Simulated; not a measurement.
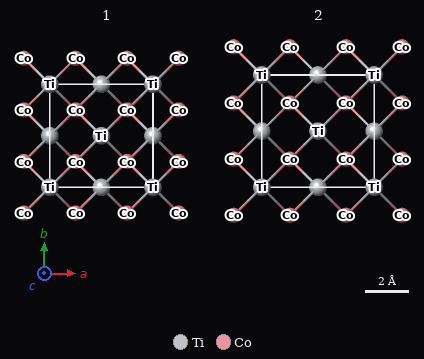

Two geometries of a crystal of TiCo (built on the zinc blende type) (coarse preliminary run), drawn at one scale. One is the start of a relaxation, the other its converged end. A ball-and-stick model of the conventional cell (4 times the calculation's cell), seen along the c axis. Lengths and directions refer to the drawn axes.

Theory: DFT r2SCAN, scalar-relativistic, plane waves, PAW. Set-up: plane-wave cutoff 500 eV; k-point mesh 6 × 6 × 6; occupations gaussian; smearing width 0.1 eV; collinear spin; cell and atoms relaxed; force threshold 0.04 eV/Å; at most 70 steps.

Which one is relaxed?

Structure 2 is the relaxed one. Case: zinc blende type (F-43m, No. 216). The atoms keep their places relative to the cell (all moves are under 0.005 Å). Cell: a = b = c 4.830 → 5.262 Å (+8.9 %). Volume +29.3 %. Among the contacts that change: Co–Ti 2.091 → 2.278 Å. The space group stays F-43m (No. 216). Over 4 accepted moves (5 points after the start) the energy falls by 0.789 eV per cell of the calculation. All forces vanish by symmetry, so only the cell relaxes. Pressure: 38.57 GPa at the start and 0.01 GPa at the end. At 1 point the geometry stayed and the basis and grid were re-selected for the new cell (energy shift of 7.0 meV per cell of the calculation at most each time). Cost: 76 s on 1 thread of Arm Neoverse V2, on a shared host, peak memory 0.45 GiB.
